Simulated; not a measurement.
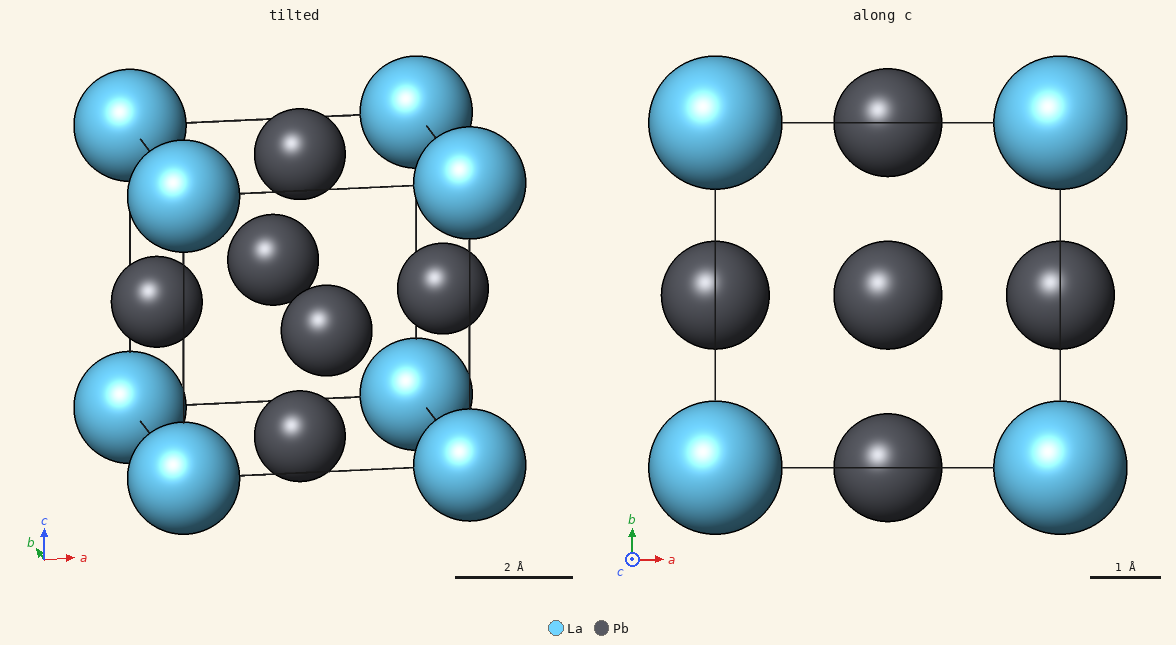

View slightly off an axis and along the c axis, drawn as a spheres-only model. The parallelepiped is the conventional unit cell.

LaPb3, Cu₃Au (L1₂) type, space group Pm-3m (No. 221), a = 4.978 Å, b = 4.978 Å, c = 4.978 Å, α = 90.00°, β = 90.00°, γ = 90.00°. The structure comes from a structure type known for this compound. The cell was then set to another volume. It was the input of a calculation with the program.

This one geometry was computed with an electronic-structure code (DFT, plane waves, PAW) at five levels of theory: PBE, LDA, r2SCAN, PBEsol and PBE with spin-orbit coupling.

### Which level gives the highest pressure at this volume, and what does that say about its equilibrium volume?

Highest: PBE (0.0 GPa) and PBE with spin-orbit coupling (0.0 GPa), which points to the largest equilibrium volume. Lowest, with the smallest volume: LDA (-4.4 GPa). Levels within 0.5 GPa of each other can't be told apart.

### How does the band gap change with the level of theory?

All levels give a metal.

### Collect the results in a table.

| level | cutoff (eV) | k-mesh of the run's cell | gap (eV) | pressure (GPa) |
| --- | --- | --- | --- | --- |
| PBE | 420 | 8×8×8 | metal | 0.0 |
| LDA | 420 | 8×8×8 | metal | -4.4 |
| r2SCAN | 500 | 8×8×8 | metal | -0.9 |
| PBEsol | 420 | 8×8×8 | metal | -2.8 |
| PBE with spin-orbit coupling | 420 | 8×8×8 | metal | 0.0 |

Gaps are taken on the k-mesh, the band path or extra points of each run.

Wall-clock times with 4 atoms in the input: PBE single point, 1.9 s; LDA single point, 2.4 s; PBEsol single point, 2.5 s; r2SCAN single point, 7.2 s; PBE single point with spin-orbit coupling, 24 s. They ran on 4 threads of Intel Xeon Platinum 8488C (Sapphire Rapids). This isn't a like-for-like benchmark. The hosts were shared, and the program was a development build.
